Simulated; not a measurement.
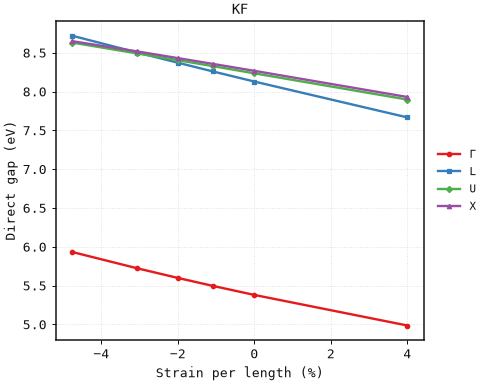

Direct gap at each named k point. The names follow the standardised cell of this lattice; in reduced coordinates of the cell that was run, L is (0, 0, 0.5), U is (−0.375, −0.375, 0.25) and X is (−0.5, −0.5, 0).

System: zincblende KF, space group F-43m (No. 216), 2 atoms in the primitive cell, relaxed with r2SCAN; unstrained, cubic a = 5.871 Å. All lengths are scaled by the strain listed; symmetry fixes the atoms. Points keep the names and reduced coordinates of the unstrained primitive cell. Level of theory: PBE, built-in PAW set, no spin polarisation, no spin-orbit coupling, 8×8×8 k mesh, 420 eV cutoff.

**How does each gap move from −4.76 % to +4 %?**

Γ falls by 0.94 eV, L falls by 1.05 eV, U falls by 0.73 eV and X falls by 0.72 eV.

**How fast do these gaps move with strain?**

Straight lines through the points have slopes of −107 at Γ, −120 at L, −84 at U and −82 at X (meV for each 1 % of strain). The points bend away from straight lines by up to 0.03 eV, so these are means over the range.

The values:
| strain | Γ (eV) | L (eV) | U (eV) | X (eV) |
| --- | --- | --- | --- | --- |
| −4.76 % | 5.93 | 8.72 | 8.63 | 8.65 |
| −3.06 % | 5.72 | 8.50 | 8.49 | 8.52 |
| −2 % | 5.60 | 8.37 | 8.40 | 8.43 |
| −1.09 % | 5.50 | 8.26 | 8.33 | 8.36 |
| 0 % | 5.38 | 8.13 | 8.24 | 8.27 |
| +4 % | 4.99 | 7.67 | 7.90 | 7.93 |

The smallest gap over all k points computed is 5.58, 5.43, 5.34, 5.26, 5.17 and 4.86 eV in turn; it lies up to 0.36 eV under the lowest value plotted. LDA, GGA and most meta-GGA functionals understate gaps. The usual form of KF is rocksalt.

Run times: 6 timed runs behind this (PBE single point; inputs of 2 atoms) took 0.69 to 3.3 s of wall time each (median 1.4 s), on 2 to 4 threads (processor not recorded). The program was a development build.
